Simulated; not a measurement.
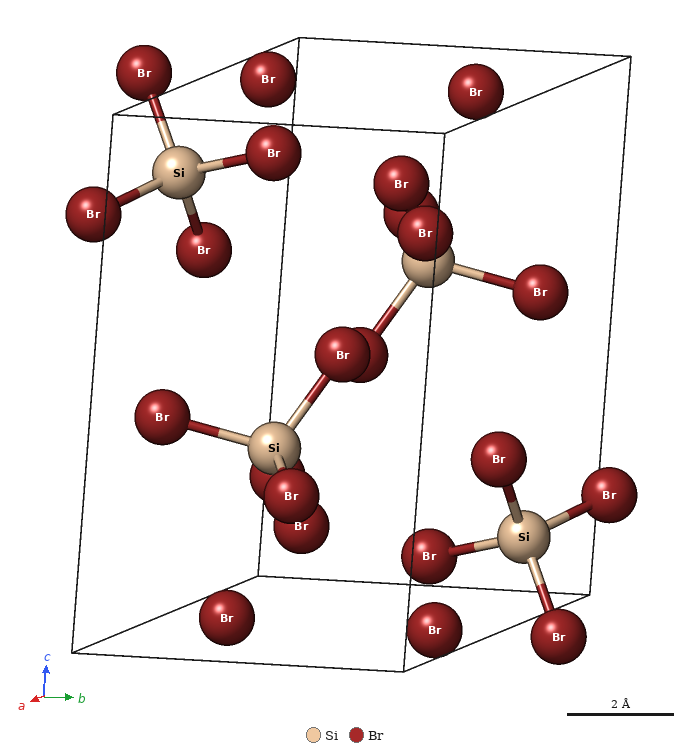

The image is a ball-and-stick drawing of a crystal, viewed slightly off an axis. One conventional unit cell is framed, with atoms on its boundary repeated. A few atoms beyond the faces are included.

Cell: a = 10.132 Å, b = 6.700 Å, c = 10.239 Å, α = 90.00°, β = 102.66°, γ = 90.00°.

The composition is SiBr4.

**What space-group symmetry does the structure have?**

P2_1/c (No. 14), with Si on 4e, Br on 4e, Br on 4e, Br on 4e and Br on 4e.

**Which atoms are bonded to Si?**

Each Si has four Br in a tetrahedral arrangement at about 2.2 Å.

**What extended units do the bonds make?**

The bonds build separate SiBr4 groups.

The structure comes from a measured structure from the Crystallography Open Database. Earlier steps of the study may have refined or changed the cell and positions. A calculation with the program used it as input.

Timing: the run behind this (20 atoms in its input) took 12 min of wall time on one thread of Arm Neoverse V1, with a peak memory of 1.3 GiB. The host was shared, and the program was a development build.
